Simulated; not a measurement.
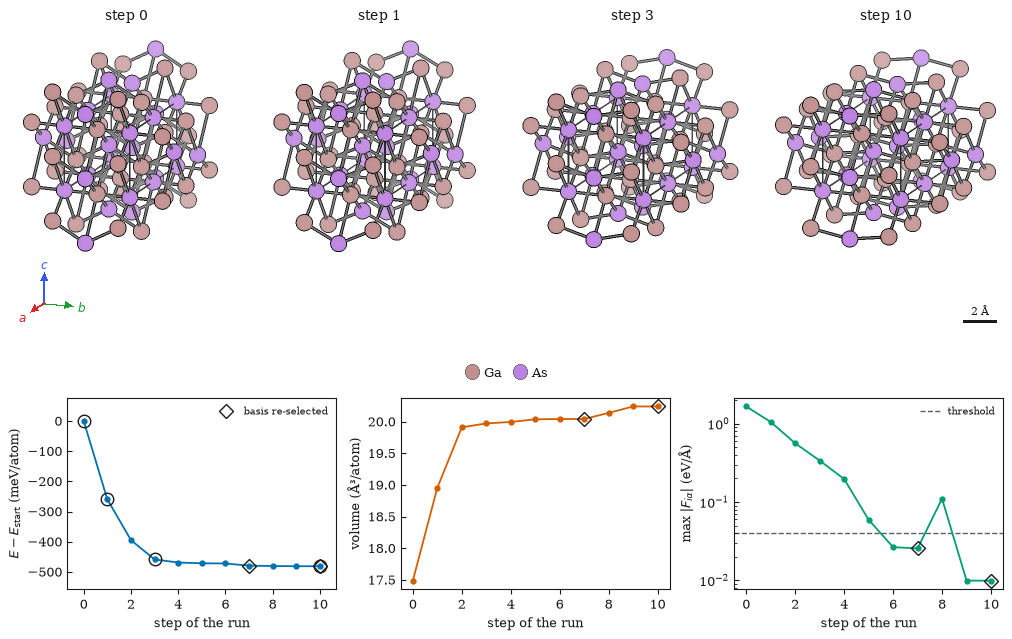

Frames of a relaxation of solid GaAs (a generated structure, set up in Pmma) (coarse preliminary run), marked on the history of the run. The picture is a ball-and-stick view of the cell of the calculation, seen slightly off an axis.

Level of theory: DFT PBE, scalar-relativistic, plane waves, PAW. Set-up: plane-wave cutoff 420 eV; k-point mesh 2 × 4 × 4; occupations gaussian; smearing width 0.1 eV; no spin polarisation; cell and atoms relaxed; force threshold 0.04 eV/Å; at most 70 steps.

> Describe the path.

The largest moves relative to the cell, 0.49 Å, are those of Ga atoms. Largest moves by element: Ga 0.49 Å, As 0.23 Å. Cell: a 7.695 → 7.812 Å (+1.5 %), b 4.382 → 5.231 Å (+19.4 %), c 4.149 → 3.962 Å (−4.5 %). Volume +15.7 %. Near-neighbour distances that change, for instance: As–Ga 3.294 → 2.840 Å, As–Ga 2.191 → 2.616 Å, As–As 3.267 → 3.654 Å, As–Ga 2.424 → 2.725 Å. Bond angles that change, for instance: As–Ga–As 122.6° → 161.8°, Ga–As–Ga 122.6° → 161.8°, As–Ga–As 105.1° → 91.6°. The space group stays Pmma (No. 51). The energy falls by 481 meV per atom in 8 accepted moves (10 points after the start). Largest force component: 1.7 eV/Å at the start, 0.0099 eV/Å at the end. The pressure goes from 25.30 to 0.02 GPa. At 2 points the geometry stayed and the basis and grid were re-selected for the new cell (energy shift of 7.2 meV per atom at most each time). Cost: 3 min on 1 thread of Intel(R) Xeon(R) Processor @ 2.70GHz, with other jobs on the host, peak memory 0.54 GiB. Energy changes below include the shifts from bases selected anew. From step 0 to 1: As atoms move most (0.07 Å), volume +8.4 %, energy −260 meV per atom. From step 1 to 3: Ga atoms move most (0.21 Å), volume +5.4 %, energy −199 meV per atom. From step 3 to 10: Ga atoms move most (0.24 Å), volume +1.3 %, energy −22.5 meV per atom.

```tsv
step	E − E(0), meV/atom	largest force component, eV/Å	pressure, GPa	volume, Å³/atom	note
0	0.00	1.6606	25.30	17.486	
1	-259.71	1.0533	12.19	18.954	
2	-394.75	0.5624	4.73	19.910	
3	-458.83	0.3381	1.31	19.971	
4	-469.08	0.1965	0.26	19.994	
5	-471.62	0.0593	0.12	20.036	
6	-472.25	0.0265	0.09	20.041	
7	-479.43	0.0255	0.63	20.041	same geometry, new basis
8	-480.66	0.1104	0.49	20.138	
9	-481.32	0.0099	0.02	20.239	
10	-481.36	0.0099	0.02	20.239	same geometry, new basis
```

Limits of the set-up: the k-point mesh may be coarse for a cell with partly filled bands.
